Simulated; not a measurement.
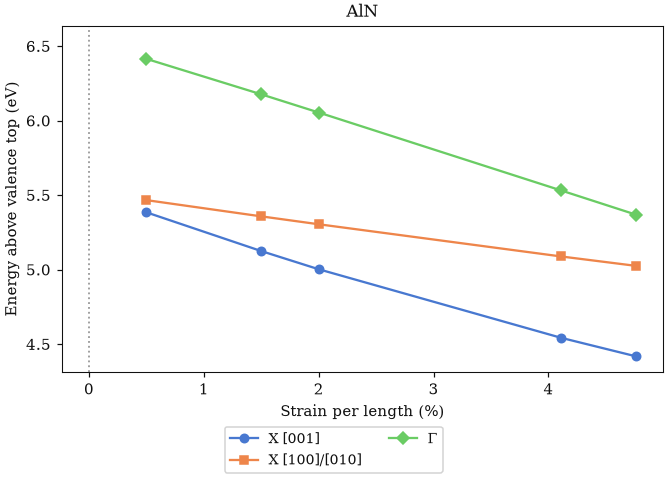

Lowest conduction level at each named k point, counted from the valence-band top at Γ. One run is left out (dotted line).

System: rocksalt AlN, space group Fm-3m (No. 225), 2 atoms in the primitive cell, relaxed with r2SCAN; unstrained, cubic a = 4.038 Å. The cell is strained biaxially in the xy plane; the length along z is relaxed again with r2SCAN. Points keep the names of the unstrained cell; those that the strain makes unlike carry their directions on the cubic axes x, y, z. r2SCAN, built-in PAW set, no spin polarisation, no spin-orbit coupling, 10×10×10 k mesh, 500 eV cutoff, fixed occupations.

| strain | X [001] (eV) | X [100]/[010] (eV) | Γ (eV) |
| --- | --- | --- | --- |
| +0.5 % | 5.38 | 5.47 | 6.41 |
| +1.5 % | 5.12 | 5.36 | 6.18 |
| +2 % | 5.00 | 5.30 | 6.05 |
| +4.11 % | 4.54 | 5.09 | 5.53 |
| +4.76 % | 4.42 | 5.03 | 5.37 |

**Estimate the values at 0 %.**

Fits through the other points give 5.52 eV at X [001] (a parabola), 5.51 eV at X [100]/[010] (a straight line) and 6.54 eV at Γ (a straight line). The run itself gives 5.52, 5.52 and 6.53 eV, within 0.01 eV of the estimates.

**How does the strain split the X points of the conduction band?**

Unstrained, the X points are equivalent. At +4.76 % the lowest conduction level is 4.42 eV at X [001] and 5.03 eV at X [100]/[010] above the valence top, a splitting of 0.61 eV, or 128 meV for each 1 % of strain on average.

The strain splits the threefold valence top at Γ, and levels count from its highest part. The PAW data sets were made with another functional. LDA, GGA and most meta-GGA functionals understate gaps. The usual form of AlN is wurtzite.

Run times: 6 timed runs behind this (r2SCAN single point; inputs of 2 atoms) needed 0.92 to 2.1 s of wall time each (median 1.4 s), on 2 to 4 threads of Arm Neoverse V1 (where recorded). Some hosts were shared, so the times are rough. The program was a development build.
